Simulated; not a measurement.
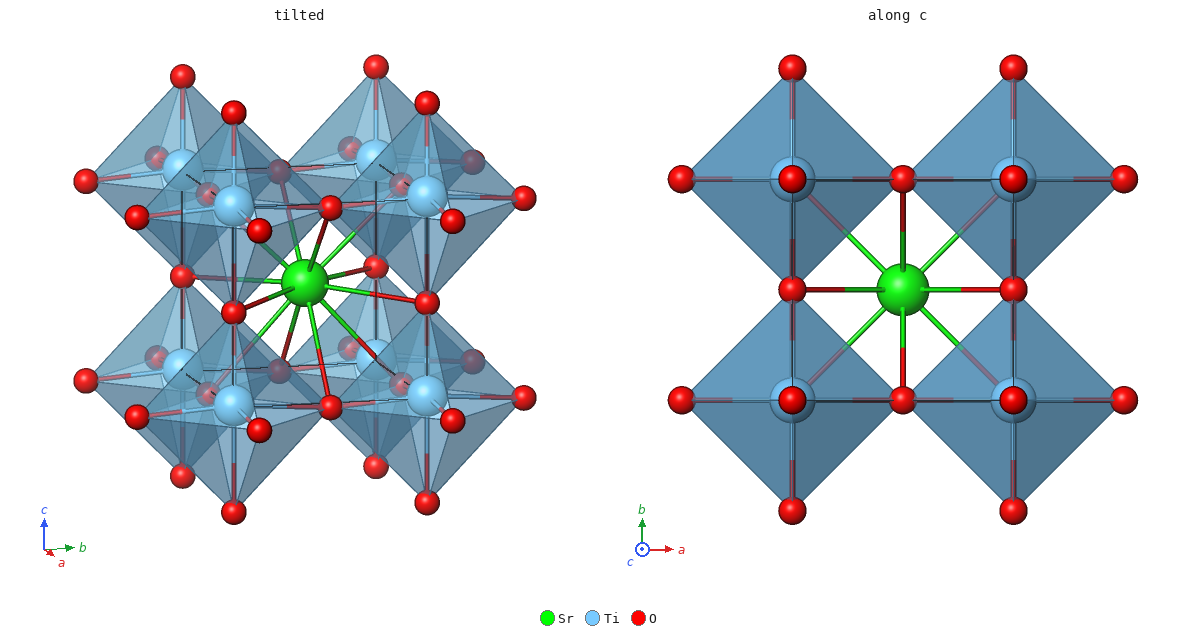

The crystal in a polyhedral representation, seen slightly off an axis and along the c axis. The conventional unit cell is outlined; an atom on or near a face, edge or corner is repeated at each equivalent position. Some neighbours outside the box are added.

SrTiO3, space group P4mm (No. 99), a = 3.926 Å, b = 3.926 Å, c = 3.988 Å, α = 90.00°, β = 90.00°, γ = 90.00°. The cell started as a structure type filled with these elements by a generator (whether the compound takes this form wasn't checked). Earlier steps of the study, as a rule a relaxation of our own, may have changed the cell and positions, so they can lie some per cent off the listed ones. It was run through an electronic-structure code as a DFT input.

This one geometry was computed with an electronic-structure code (DFT, plane waves, PAW) at four levels of theory: r2SCAN, PBE, PBEsol and PBE+U (U_eff = 4.00 eV on Ti d).

Question: Which level gives the highest pressure at this volume, and what does that say about its equilibrium volume?

Answer: Highest: PBE+U (U_eff = 4.00 eV on Ti d) (1.5 GPa), which points to the largest equilibrium volume. Lowest, with the smallest volume: PBEsol (-5.9 GPa). Levels within 0.5 GPa of each other can't be told apart.

Question: How does the band gap change with the level of theory?

Answer: PBEsol: a gap of 1.83 eV, indirect; PBE: a gap of 1.88 eV, indirect; r2SCAN: a gap of 2.26 eV, indirect; PBE+U (U_eff = 4.00 eV on Ti d): a gap of 2.37 eV, indirect.

Question: Collect the results in a table.

Answer:
| level | cutoff (eV) | k-mesh of the run's cell | gap (eV) | pressure (GPa) |
| --- | --- | --- | --- | --- |
| r2SCAN | 500 | 8×8×8 | 2.26 | -4.0 |
| PBE | 420 | 8×8×8 | 1.88 | 0.0 |
| PBEsol | 420 | 8×8×8 | 1.83 | -5.9 |
| PBE+U (U_eff = 4.00 eV on Ti d) | 420 | 8×8×8 | 2.37 | 1.5 |

Gaps are taken on the k-mesh, the band path or extra points of each run.

Wall-clock times with 5 atoms in the input: PBE single point, 1.9 min; PBEsol single point, 1.9 min; PBE+U single point, 2.1 min; r2SCAN single point, 2.7 min. They ran on one thread of Arm Neoverse V1. Launch command: `dft run input.yaml --threads 1 --pin off --max-ram 2560MiB --backend cpu --events-out ev --progress --plain --runs-dir out`. The times give a sense of scale, and aren't a controlled comparison. The hosts were shared with other jobs. The program was a development build.
